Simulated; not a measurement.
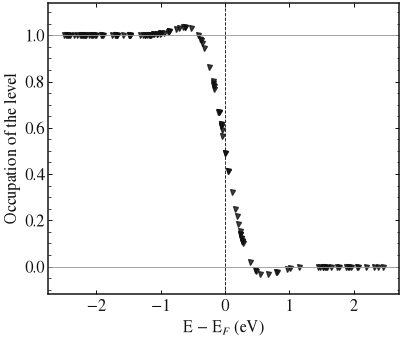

Occupations of the one-electron levels of the k mesh against their energy, from a run on AlGaAs2, space group R-3m, 4 atoms in the cell, with the program.

Which smearing scheme was used (Fermi-Dirac, Gaussian, Methfessel-Paxton or cold), and about what width?

Answer. Methfessel-Paxton smearing with a width of 0.5 eV. The occupations overshoot on both sides, up to 1.035 below the Fermi level and down to −0.034 above it; for the first-order scheme these extremes (±0.035) lie 1.22 widths, here 0.61 eV, from the Fermi level.

Is that width safe?

Answer. It is wide: energies, forces and moments pick up smearing errors, and small gaps get partly filled, so it should be reduced or extrapolated to zero width.

The run behind this (4 atoms in its input) took 5.2 s of wall time on 4 threads of Arm Neoverse N1, with a peak memory of 0.61 GiB. The host was shared, so the time is rough. The program was a development build.
